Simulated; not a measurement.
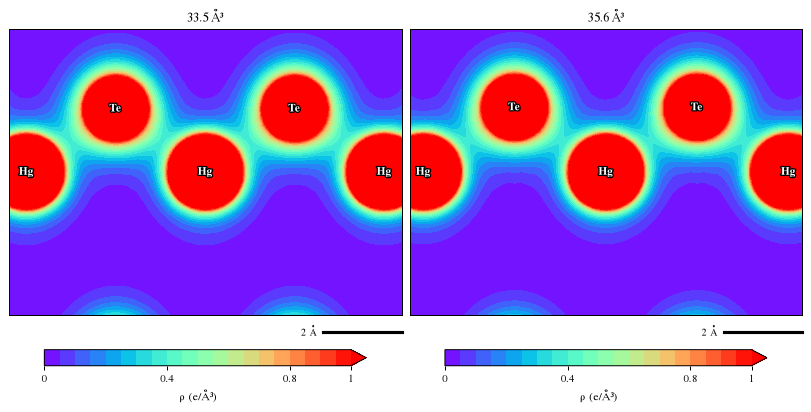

HgTe. The valence charge density (pseudo) of cells scaled evenly to different volumes (given per atom above each panel), on the (11̄0) plane of each (indices in the axes of the cell below), at one length scale and on one colour scale.

Started from the zincblende prototype, which need not be the ambient phase.

Level of theory: DFT, r2SCAN with spin-orbit coupling, plane waves, PAW.

The largest cell:

```
Hg Te
1.0
     0.00000    3.28916    3.28916
     3.28916    0.00000    3.28916
     3.28916    3.28916    0.00000
Hg Te
1 1
Cartesian
  0.0000 0.0000 0.0000
  1.6446 1.6446 1.6446
```

| volume (Å³/atom) | Hg–Te contact in the plane (Å) | ρ at its midpoint (e/Å³) | pressure (GPa) | 
| --- | --- | --- | --- |
| 33.49 | 2.792 | 0.390 | 2.3 | 
| 34.53 | 2.820 | ? | ? | 
| 35.58 | 2.848 | 0.358 | −0.5 | 

Question: Estimate the missing row, and compare with the calculation.

Answer: Over the known rows ln ρ falls by 1.53 per Å of Hg–Te distance (the line through the two), which gives 0.374 e/Å³ at 2.820 Å; the calculation gives 0.374 e/Å³. For the pressure, a straight line in volume between the neighbouring rows gives 0.9 GPa; the calculation gives 0.8.

Time and hardware: 3 timed runs behind this (inputs of 2 atoms) took 7 to 11 s of wall time each, on one NVIDIA H100 GPU, with 2 threads of AMD EPYC 7R13 (Zen 3). The hosts were shared, and the program was a development build.
